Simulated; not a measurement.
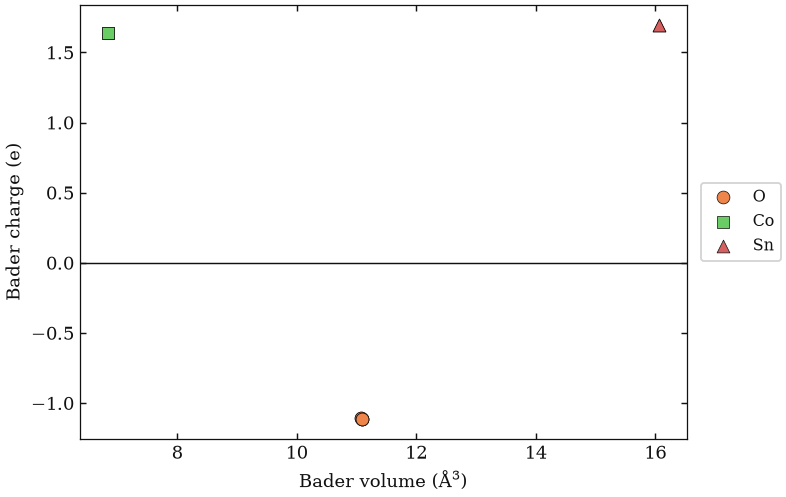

Bader charges of the atoms (positive: electrons lost), against the volumes of their basins.

The material is CoSnO3, space group Pm-3m, 10 atoms in the cell, a structure borrowed from another compound.

Method: DFT with r2SCAN, PAW plane waves, Ueff = 1.26 eV on Co d, spin-polarised, 4×6×4 k mesh.

**What are the charges by element?**

The Bader charges are Sn +1.70 e, Co +1.64 e and O −1.11 e. Summed over the cell, Sn gives up most (3.4 e) and O takes most (6.7 e).

**Which atoms take the most room?**

Sn has the largest basins, 16.1 Å³ on average, and Co the smallest, 6.8 Å³.

The structure was built from a prototype or by substitution, so it need not be a known phase. The cell is at −7 GPa in this functional.

Time and hardware: the run behind this (10 atoms in its input) needed 5.2 min of wall time on 2 threads (processor not recorded). The program was a development build.
